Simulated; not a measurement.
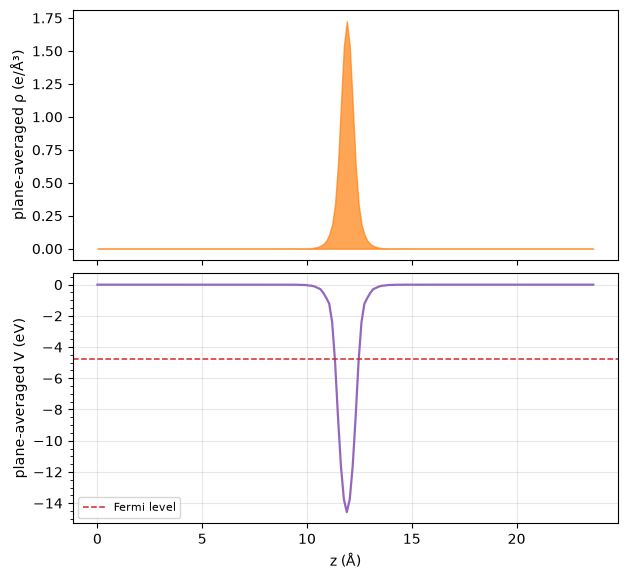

LiF. Plane average of the electrostatic potential energy of an electron and of the valence pseudo-density across the slab.

A structure generated by program, which may or may not match a known phase.

Level of theory: DFT HSE06, scalar-relativistic, plane waves, PAW.

Core electrons are frozen (PAW), and the valence fields are smoothed inside the atomic spheres.

```
Li F
1.0
     2.69678    0.00000    0.00000
     0.00000    2.69678    0.00000
     0.00000    0.00000   23.80000
Li F
1 1
Direct
  0.50000 0.50000 0.29412
  0.00000 0.00000 0.29412
```

How far above the Fermi level of the calculation is the vacuum level?

4.7 eV. The slab has a gap, so where the Fermi level lies in it, or at its edge, is a convention, and this isn't a work function in the metallic sense.

What are the slab's thickness and the vacuum gap?

The outermost nuclei are 0.0 Å apart, in 1 atomic plane; the rest of the cell's height, 23.8 Å, is vacuum.

Timing: the HSE06 single point behind this (2 atoms in its input) took 2 min on one thread of Arm Neoverse V2, with a peak memory of 1.7 GiB. The host was shared, so the time is rough. The program was a development build.
